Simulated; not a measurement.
```cif
data_structure
_symmetry_space_group_name_H-M 'P 1'
_symmetry_Int_Tables_number 1
_cell_length_a 4.0809
_cell_length_b 4.0809
_cell_length_c 41.3158
_cell_angle_alpha 90.000
_cell_angle_beta 90.000
_cell_angle_gamma 120.000
_cell_volume 595.89
loop_
_atom_site_label
_atom_site_type_symbol
_atom_site_fract_x
_atom_site_fract_y
_atom_site_fract_z
_atom_site_occupancy
Br1 Br 0.33333 0.66667 0.20573 1
La1 La 0.66667 0.33333 0.25197 1
Br2 Br 0.33333 0.66667 0.29821 1
Br3 Br 0.66667 0.33333 0.37109 1
La2 La 0.33333 0.66667 0.41732 1
Br4 Br 0.66667 0.33333 0.46356 1
Br5 Br 0.33333 0.66667 0.53644 1
La3 La 0.66667 0.33333 0.58269 1
Br6 Br 0.33333 0.66667 0.62893 1
Br7 Br 0.66667 0.33333 0.70185 1
La4 La 0.33333 0.66667 0.74807 1
Br8 Br 0.66667 0.33333 0.79468 1
```

Built by placing these elements on a known structure type.

Computed with DFT PBE+D3(BJ), scalar-relativistic, plane waves, PAW.

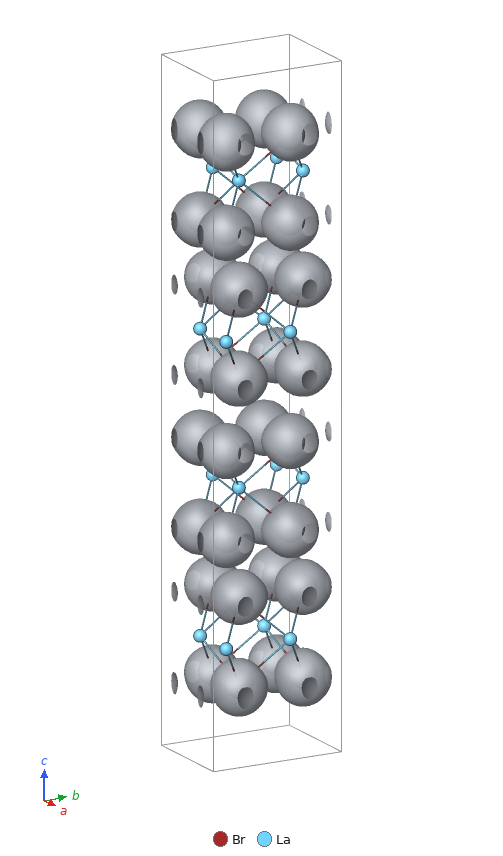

LaBr₂ (slab). Isosurface of the electron localisation function at 0.75 (grey), seen slightly off an axis. Core shells and regions of very low density are left out. Sticks mark near contacts.

In a PAW calculation such maps are meaningful between the atoms, not at the nuclei.

### Describe the localisation domains.

The surface consists of eight regions wrapped around Br (the valence shell of each), counted in one cell of 12 atoms. Counts are for one cell; the picture repeats the cell along the surface. Profiles from the grid: La–Br (3.03 Å): the ELF is about 0.20 at the midpoint: no shared electron pair shows on this line.

Timing: the PBE+D3(BJ) relaxation behind this (12 atoms in its input) needed 75 s of wall time on 4 threads of Arm Neoverse V1, with a peak memory of 1.3 GiB. The command was `dft run input.yaml --threads 4 --pin off --max-ram 10240MiB --backend cpu --events-out ev --progress --plain --runs-dir out`. The host was shared, and the program was a development build.
